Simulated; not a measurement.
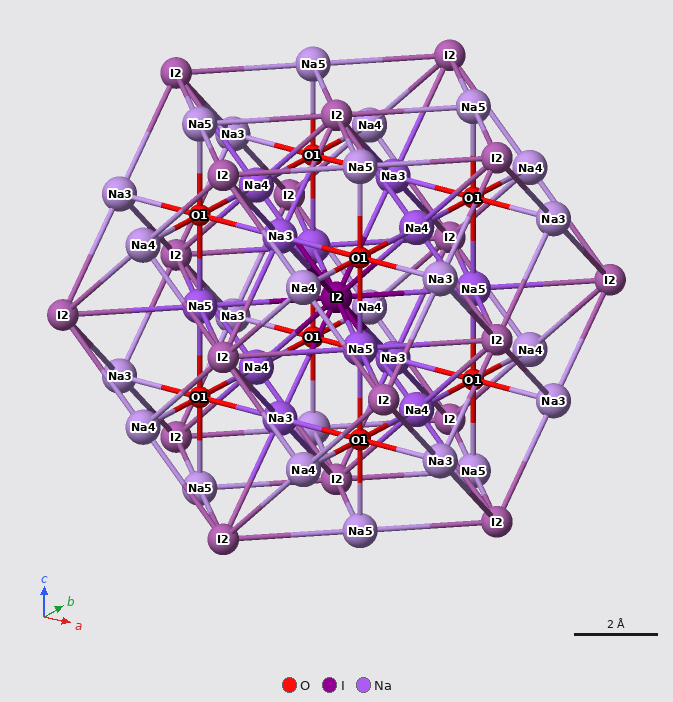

Figure 1. The input geometry of the first run (ball-and-stick view of the cell of the calculation, seen at an oblique angle; neighbours outside the cell are drawn fainter; atoms are numbered from 1 in the order of the input).

## Mending a single-point calculation on Na$_{3}$IO

System: Na$_{3}$IO (Pm-3m, 5 atoms in the cell).
Method of the first run: DFT, PBE, plane waves, PAW.

The structure is a generated one, with these elements put on the sites of a known structure type; it need not be a known phase. Text and figures count atoms from 1; the logs count them from 0 in places.

## Input, the first run
```yaml
crystal:
  lattice:
    - [4.746848, 0.0, 0.0]
    - [0.0, 4.746848, 0.0]
    - [0.0, 0.0, 4.746848]
  atoms:
    - { symbol: O, position: [0.0, 0.0, 0.0] }
    - { symbol: I, position: [0.5, 0.5, 0.5] }
    - { symbol: Na, position: [0.5, 0.0, 0.0] }
    - { symbol: Na, position: [0.0, 0.5, 0.0] }
    - { symbol: Na, position: [0.0, 0.0, 0.5] }
  symmetry: { tolerance: 0.0003 }
kpoints:
  mp_grid: { grid: [4, 4, 4], shift: [0, 0, 0] }
magnetization:
  spin_polarized: false
scf:
  occupations: { method: fermi_dirac }
  mixing: { algorithm: broyden, beta: 1.5, ndim: 1, preconditioner: none }
  max_iter: 80
hamiltonian:
  pseudopotentials: { kind: paw }
  xc: pbe
basis:
  ecutwfc: 420
output:
  forces: true
  stress: true
  eigenvalues: true
```

Launched with:
```bash
dft run input.yaml --threads 1 --pin off --max-ram 2560MiB --backend cpu --events-out ev --progress --plain --runs-dir out
```

Hardware: 1 CPU thread, shared host.

## Output (the first run)
```
Error: invalid value for `scf.mixing.beta`: must be finite and in (0, 1]; got 1.5
```

Question: What went wrong, and how is the input to be mended?

Answer: The input was spoiled on purpose: mixing far too strong (`scf.mixing`). Undamped mixing lets the charge slosh. The program refused the input: “invalid value for `scf.mixing.beta`: must be finite and in (0, 1]; got 1.5”

A run of the same system that converges differs from this input as follows (lines with − go, lines with + come):
```diff
-  mixing: { algorithm: broyden, beta: 1.5, ndim: 1, preconditioner: none }
-  max_iter: 80
```

## Output, shortened to warnings, some set-up lines, iterations and results (the second run)
```
Basis set: ecut = 420 eV, 2103 PW (Γ), exchange–correlation on 64×64×64 points (8 copies of the dense FFT grid, shifted against one another)
Symmetry: 48 space group operations
k-points: 10 of 64
Initial density: superposition of atomic densities (neutral atoms: chi_scale 0, normalization atom), corrected by the library's trained network
[...]
SCF iter   1: F=—  HF=-12543.403592 eV  |F-HF|=—  |Δ(HF+E_count)|=         —  Δρ=2.47e-3  dr2=1.24e-2  ethr=1.77e-3  ⟨swp⟩=6.9  Hψ=1301  notcnv=0
SCF iter   2: F=—  HF=-12543.400355 eV  |F-HF|=—  |Δ(HF+E_count)|=   3.24e-3  Δρ=2.40e-3  dr2=4.72e-3  ethr=2.48e-5  ⟨swp⟩=2.2  Hψ=565  notcnv=0
SCF iter   3: F=—  HF=-12543.399551 eV  |F-HF|=—  |Δ(HF+E_count)|=   8.04e-4  Δρ=5.66e-4  dr2=9.21e-4  ethr=9.44e-6  ⟨swp⟩=2.0  Hψ=375  notcnv=0
SCF iter   4: F=—  HF=-12543.399429 eV  |F-HF|=—  |Δ(HF+E_count)|=   1.22e-4  Δρ=4.07e-4  dr2=2.74e-4  ethr=1.84e-6  ⟨swp⟩=2.5  Hψ=525  notcnv=0
SCF iter   5: F=—  HF=-12543.399327 eV  |F-HF|=—  |Δ(HF+E_count)|=   1.03e-4  Δρ=2.05e-4  dr2=7.36e-5  ethr=5.47e-7  ⟨swp⟩=2.0  Hψ=487  notcnv=0
SCF iter   6: F=—  HF=-12543.398364 eV  |F-HF|=—  |Δ(HF+E_count)|=   9.62e-4  Δρ=4.51e-5  dr2=3.01e-6  ethr=1.47e-7  ⟨swp⟩=2.0  Hψ=515  notcnv=0
SCF iter   7: F=—  HF=-12543.398364 eV  |F-HF|=—  |Δ(HF+E_count)|=   2.24e-9  Δρ=2.08e-5  dr2=3.95e-7  ethr=6.03e-9  ⟨swp⟩=2.0  Hψ=516  notcnv=0
SCF iter   8: F=—  HF=-12543.398364 eV  |F-HF|=—  |Δ(HF+E_count)|=   1.32e-7  Δρ=7.78e-6  dr2=1.13e-7  ethr=2.00e-10  ⟨swp⟩=7.2  Hψ=1263  notcnv=0
SCF iter   9: F=-12543.398364 eV  HF=-12543.398364 eV  |F-HF|=3.13e-9  |Δ(HF+E_count)|=   3.90e-8  Δρ=1.53e-6  dr2=3.74e-9  ethr=2.00e-10  ⟨swp⟩=4.6  Hψ=989  notcnv=0
SCF 1 converged in 9 iterations: F = -12543.398364 eV  dr2 = 3.74e-9
SCF converged after 9 iterations
Free energy (F): -12543.398364 eV
Harris-Foulkes:  -12543.398364 eV  (|F-HF|=3.13e-9)
Internal energy: -12543.398345 eV  (E = F + TS)
E sigma→0 (E₀):  -12543.398355 eV
Entropy (-TS):   -0.000019 eV (-0.004 meV/atom)
Fermi energy:    5.682609 eV
--- Per-component energies (eV) ---
  E_band       = -1004.632685
  E_kinetic    = 726.289195
  E_local      = -5930.155720  (includes V_loc(G=0)·N_el)
  E_nonlocal   = 303.501254
  E_hartree    = 2421.630733
  E_xc         = -320.697616
  E_vxc        = -375.506178  (∫ρ·V_xc dr)
  E_paw        = -5763.808645  (= ΣΔE_a)
  E_vpaw       = -572.028355  (= ΣTr[D̂ρ^β])
  E_aug_tail   = 0.002491  (compensation charges beyond the density's cutoff)
  E_ewald      = -3980.160037
  E_smearing   = -0.000019  (= −TS)
  E_closure    = 0.000000  (closes the sum)
  Σ components = -12543.398364   (vs F -12543.398364, Δ=0.00e0)
--- Forces (eV/Å), atoms counted from 1 ---
  atom   1  O     -0.00000000    -0.00000000    -0.00000000
  atom   2  I      0.00000000     0.00000000     0.00000000
  atom   3  Na     0.00000000    -0.00000000     0.00000000
  atom   4  Na     0.00000000     0.00000000    -0.00000000
  atom   5  Na     0.00000000     0.00000000     0.00000000
  max |Σ_I F_I| component: 1.08e-28 eV/Å
--- Stress (GPa, compression-positive) ---
       -0.193821      -0.000000      -0.000000
       -0.000000      -0.193821       0.000000
        0.000000       0.000000      -0.193821
  P = ⅓ Tr σ = -0.1938 GPa (-1.938 kbar)
```

## The two runs side by side

| quantity | the first run | the second run |
| --- | --- | --- |
| outcome | refused | converged |
| free energy per atom (eV) | – | −2508.6797 |
| pressure (GPa) | – | −0.19 |
| volume per atom (Å³) | – | 21.39 |
| largest force (eV/Å) | – | 0.000 |
| SCF iterations | – | 9 |
| irreducible k-points | – | 10 |
| plane waves at Γ | – | 2103 |
